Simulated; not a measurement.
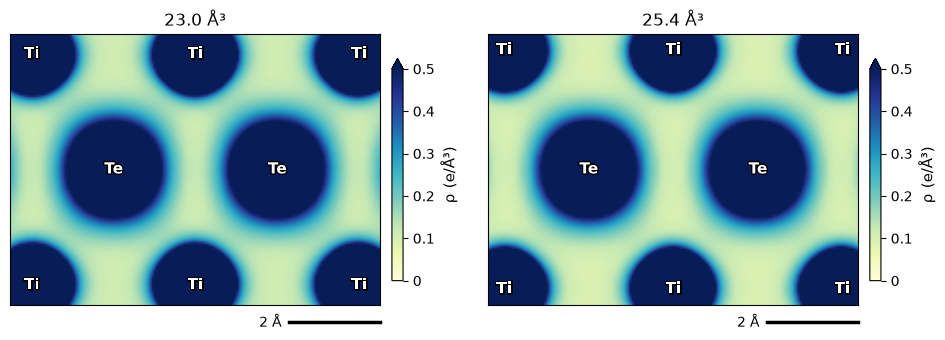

TiTe. The valence electron density of cells scaled evenly to different volumes (given per atom above each panel), on the (011) plane of each (indices in the axes of the cell below), at one length scale and on one colour scale.

A generated structure, not necessarily the stable one; built by placing these elements on a known structure type.

Method: Kohn-Sham DFT of a periodic cell, PBE, built-in PAW.

Core electrons are frozen (PAW), and the valence fields are smoothed inside the atomic spheres.

The largest cell:

```cif
data_structure
_symmetry_space_group_name_H-M 'P 1'
_symmetry_Int_Tables_number 1
_cell_length_a 3.7023
_cell_length_b 3.7023
_cell_length_c 3.7023
_cell_angle_alpha 90.000
_cell_angle_beta 90.000
_cell_angle_gamma 90.000
_cell_volume 50.75
loop_
_atom_site_label
_atom_site_type_symbol
_atom_site_fract_x
_atom_site_fract_y
_atom_site_fract_z
_atom_site_occupancy
Ti1 Ti 0.00000 0.00000 0.00000 1
Te1 Te 0.50000 0.50000 0.50000 1
```

| volume (Å³/atom) | Ti–Te contact in the plane (Å) | ρ at its midpoint (e/Å³) | pressure (GPa) | 
| --- | --- | --- | --- |
| 22.98 | 3.102 | 0.199 | −9.3 | 
| 24.42 | 3.165 | ? | ? | 
| 25.37 | 3.206 | 0.171 | −12.9 | 

Question: Estimate the missing row, and compare with the calculation.

Answer: Over the known rows ln ρ falls by 1.46 per Å of Ti–Te distance (the line through the two), which gives 0.182 e/Å³ at 3.165 Å; the calculation gives 0.182 e/Å³. For the pressure, a straight line in volume between the neighbouring rows gives −11.5 GPa; the calculation gives −11.8, lower because pressure rises ever faster on compression.

Run times: 3 timed runs behind this (PBE single point; inputs of 2 atoms) took 1 to 1.2 s of wall time each, on one thread of Intel Xeon at 2.3 GHz. Launch command: `dft run input.yaml --threads 1 --pin off --max-ram 3584MiB --backend cpu --events-out ev --progress --plain --runs-dir out`. The hosts were shared, and the program was a development build.
